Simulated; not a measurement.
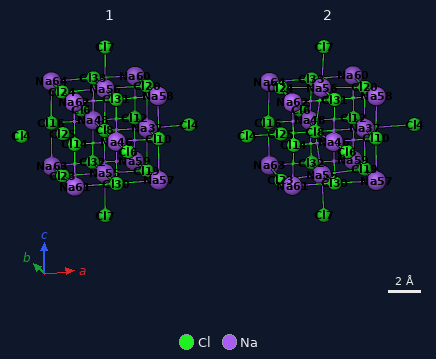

Two geometries of a defect cell of composition Cl33Na31, drawn at one scale. One is the start of a relaxation, the other its converged end. The picture is a ball-and-stick view of the atoms within 5.8 Å of the atom that moves most (axes of the cell of the calculation (origin shifted)), seen slightly off an axis.

Theory: DFT, PBEsol, PAW, plane waves. Set-up: plane-wave cutoff 420 eV; k-point mesh 1 × 1 × 1; mesh shifted by (0.25, 0.25, 0.25); no spin polarisation; atoms relaxed in a fixed cell; force threshold 0.03 eV/Å; at most 80 steps.

Which one is relaxed?

Structure 2 is the relaxed one. The energy falls by 1.273 eV per cell of the calculation in 10 geometry steps. Largest force component: 0.6 eV/Å at the start, 0.022 eV/Å at the end. Cl8 moves most: 0.51 Å along −a. By element the largest moves are Cl 0.51 Å, Na 0.14 Å. The cell doesn't change. Some distances before and after: Cl4–Na37 2.802 → 3.335 Å, Cl4–Cl25 2.780 → 2.272 Å, Cl8–Cl25 2.781 → 2.288 Å, Cl8–Na37 2.838 → 3.305 Å. New near contacts form, among them: Cl4–Cl25 (2.78 → 2.27 Å), Cl8–Cl25 (2.78 → 2.29 Å). Bond angles that change, for instance: Na55–Cl8–Na56 179.5° → 162.7°, Na46–Cl8–Na48 178.6° → 162.7°, Na37–Cl8–Na46 89.8° → 81.4°. Cost: 20 s on 1 × NVIDIA GB300 Max-Q with 8 threads of Arm Neoverse-V2, peak memory 1.9 GiB.
